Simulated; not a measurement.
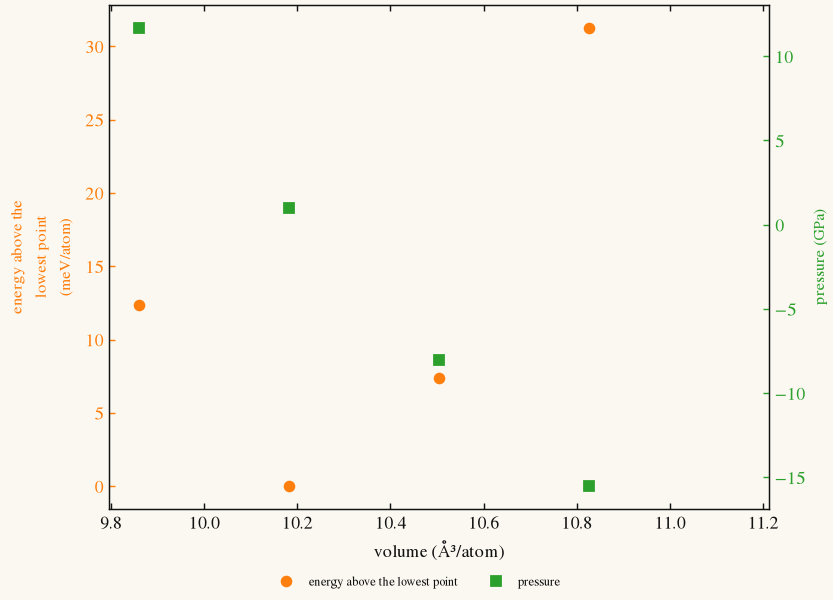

The figure shows the energy above the lowest point and pressure against volume for Mn, space group Fm-3m (No. 225) (one of a set of cubic test structures, which need not be the stable phase).

How it was computed, with a development build: equation of state of a cubic crystal from periodic Kohn-Sham density functional theory without spin, third-order Birch-Murnaghan fit to the free energies; pressure corrected for the finite basis. Level: HSE06.

```csv
setting,value
structure type,fcc
atoms in cell,1
space group number,225
lattice centring,face-centred primitive
k mesh,6×6×6
occupation method,Fermi–Dirac
occupation width,0.1 eV
wave cutoff,720 eV
datasets,hand-made PAW
density tolerance,1e-10 eV
bands,12
density cutoff ratio,4
search for lower states,default
exchange singularity,regularized
```

The point at volume 11.15 Å³/atom is left out of the plot. What does the calculation give there?

| volume (Å³/atom) | energy above the lowest point (meV/atom) | pressure (GPa) |
| --- | --- | --- |
| 11.15 | 68.7 | −21.7 |

Keep in mind: coarse k-mesh, values are not converged in k; cubic model structure, not the ambient form; known magnet treated without spin, far from its ground state.
